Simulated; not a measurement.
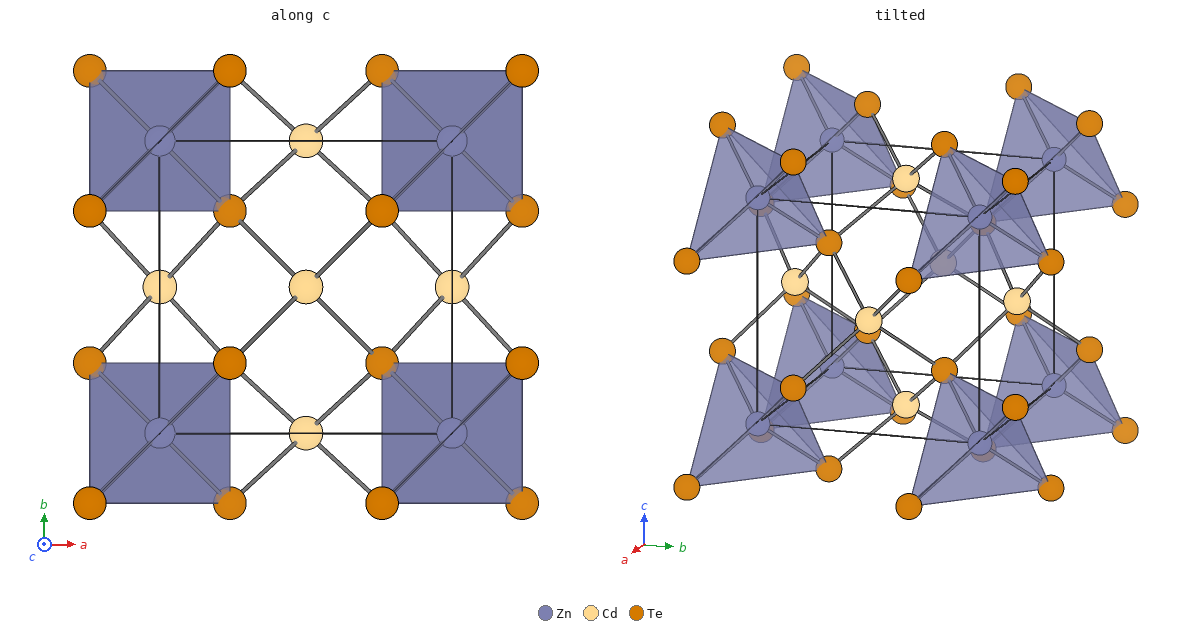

An orthographic polyhedral view of the structure, along the c axis and slightly off an axis. The outline marks the conventional unit cell. Some atoms of the next cells are drawn as well.

ZnCd3Te4, space group P-43m (No. 215), a = 6.51 Å, b = 6.51 Å, c = 6.51 Å, α = 90.00°, β = 90.00°, γ = 90.00°.

Run with DFT PBE, scalar-relativistic, plane waves, PAW and these settings: a plane-wave cutoff of 420 eV, a 4×4×4 grid in reciprocal space, Gaussian smearing of 0.02 eV, no spin polarisation.

What does the calculation say: metal or gapped?

Answer. A semiconductor at this level, with a gap of 0.67 eV, direct.

Origin of the cell: a structure type filled with these elements by a generator (whether the compound takes this form wasn't checked). Earlier steps of the study may have refined or changed the cell and positions. It was run through an electronic-structure code as a DFT input.

Timing: the run behind this (8 atoms in its input, 3 SCF iterations) took 81 s (wall time) on one thread of Intel Xeon at 2.7 GHz, with a peak memory of 0.61 GiB. The host was shared, and the program was a development build.
